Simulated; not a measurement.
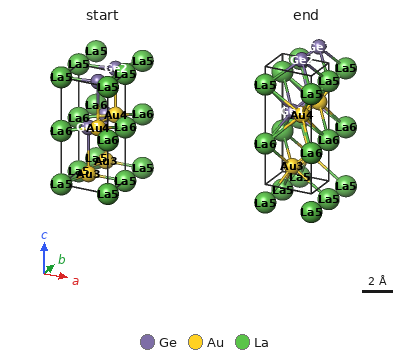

The structure of solid LaGeAu (a generated structure, set up in P6_3mc) before (left) and after (right) a relaxation, at one scale.

Style: ball-and-stick. Shown: the cell of the calculation, repeated 1 × 2 × 1 with one cell outlined, slightly off an axis.

Theory: DFT, PAW plane waves, r2SCAN.

Input file:
```yaml
crystal:
  lattice:
    - [4.529201, 0.0, 0.0]
    - [-2.2646, 3.922405, 0.0]
    - [0.0, 0.0, 7.482269]
  atoms:
    - { symbol: Ge, position: [0.3333, 0.6667, 0.48] }
    - { symbol: Ge, position: [0.6666, 0.3333, 0.98] }
    - { symbol: Au, position: [0.3333, 0.6667, 0.046] }
    - { symbol: Au, position: [0.6666, 0.3333, 0.546] }
    - { symbol: La, position: [0.0, 0.0, 0.0] }
    - { symbol: La, position: [0.0, 0.0, 0.5] }
  symmetry: { tolerance: 0.0003 }
kpoints:
  mp_grid: { grid: [6, 6, 4], shift: [0, 0, 0] }
magnetization:
  spin_polarized: false
scf:
  occupations: { method: methfessel_paxton, width: 0.05 }
  initial_density: { chi_scale: 0.0 }
hamiltonian:
  pseudopotentials: { kind: paw }
  xc: r2scan
basis:
  ecutwfc: 500
output:
  forces: true
  stress: true
  eigenvalues: true
relax:
  max_steps: 40
  cell: {}
```

Command:
```bash
dft run input.yaml --threads 1 --pin off --max-ram 2560MiB --backend cpu --events-out ev --progress --plain --runs-dir out
```

Describe what moved and what it gained.

Answer. The energy falls by 1891 meV per atom in 14 accepted moves (15 points after the start). The largest force component goes from 2.6 to 0.001 eV/Å. Pressure: 40.74 GPa at the start and 0.01 GPa at the end. At 1 point the geometry stayed and the basis and grid were re-selected for the new cell (energy shift of 0.8 meV per atom at most each time). The largest moves relative to the cell, 1.27 Å, are those of La5 and La6. La5 goes along −c. Largest moves by element: La 1.27 Å, Ge 0.77 Å, Au 0.50 Å. The drawn cell changes as follows: a = b 4.529 → 4.483 Å (−1.0 %), c 7.482 → 8.244 Å (+10.2 %); the volume changes by +7.9 %. Near-neighbour distances that change, for instance: Ge1–La5 4.688 → 3.427 Å, Au3–La6 4.287 → 3.252 Å, Au3–La5 2.637 → 3.367 Å, Ge1–Au3 3.247 → 3.844 Å. New bonds form: Au3–La6 (4.29 → 3.25 Å), Au4–La5 (4.29 → 3.25 Å). Bond angles that change, for instance: Ge1–La6–Au4 175.8° → 104.3°, La5–Au3–La5 118.3° → 83.5°, Au4–La6–Au4 118.3° → 83.5°. The space group stays P6_3mc (No. 186).

Cost: the run behind this (6 atoms in its input) took 7.4 min of wall time on one thread of Intel Xeon Platinum 8488C (Sapphire Rapids). The host was shared, so the time is rough. The program was a development build.
